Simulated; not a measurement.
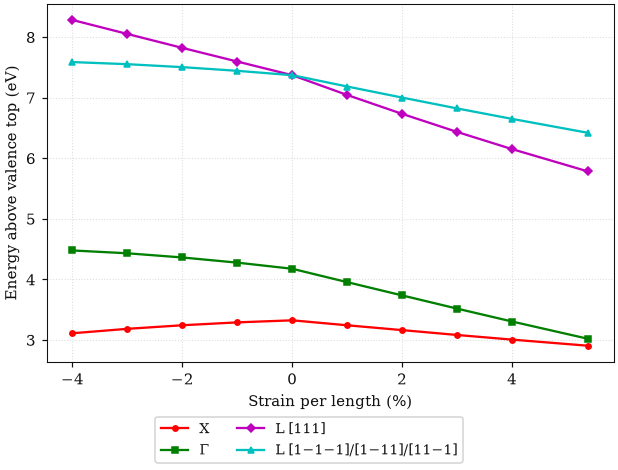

Lowest conduction level at each named k point, counted from the valence-band top at Γ.

System: zincblende AlN, space group F-43m (No. 216), 2 atoms in the primitive cell, relaxed with r2SCAN; unstrained, cubic a = 4.370 Å. The cell is strained biaxially in the (111) plane; the length along [111] and the atoms are relaxed again with r2SCAN. Points keep the names of the unstrained cell; those that the strain makes unlike carry their directions on the cubic axes x, y, z. Method: PBE, built-in PAW set, no spin polarisation, no spin-orbit coupling, 10×10×10 k mesh, 420 eV cutoff, Fermi-Dirac smearing of 0.02 eV.

How does the strain split the L points of the conduction band?

Answer. Unstrained, the L points are equivalent. At +5.38 % the lowest conduction level is 5.78 eV at L [111] and 6.42 eV at L [1−1−1]/[1−11]/[11−1] above the valence top, a splitting of 0.64 eV, or 118 meV for each 1 % of strain on average.

The values:
| strain | X (eV) | Γ (eV) | L [111] (eV) | L [1−1−1]/[1−11]/[11−1] (eV) |
| --- | --- | --- | --- | --- |
| −4 % | 3.11 | 4.48 | 8.28 | 7.59 |
| −3 % | 3.18 | 4.43 | 8.05 | 7.55 |
| −2 % | 3.24 | 4.36 | 7.82 | 7.50 |
| −1 % | 3.29 | 4.28 | 7.60 | 7.44 |
| 0 % | 3.33 | 4.18 | 7.37 | 7.37 |
| +1 % | 3.24 | 3.95 | 7.04 | 7.18 |
| +2 % | 3.16 | 3.74 | 6.73 | 7.00 |
| +3 % | 3.08 | 3.52 | 6.43 | 6.82 |
| +4 % | 3.01 | 3.31 | 6.15 | 6.65 |
| +5.38 % | 2.91 | 3.02 | 5.78 | 6.42 |

The strain splits the threefold valence top at Γ, and levels count from its highest part. LDA, GGA and most meta-GGA functionals understate gaps. The usual form of AlN is wurtzite.

Run times: 10 timed runs behind this (PBE single point; inputs of 2 atoms) took 0.89 to 1.2 s of wall time each (median 1.1 s), on 2 to 4 threads of AMD EPYC 7R13 (Zen 3), where recorded. Launch command of the longest: `dft run input.yaml --threads 2 --pin off --max-ram 29491MiB --backend cpu --events-out ev --progress --plain --runs-dir out`. Some hosts were shared with other jobs. The program was a development build.
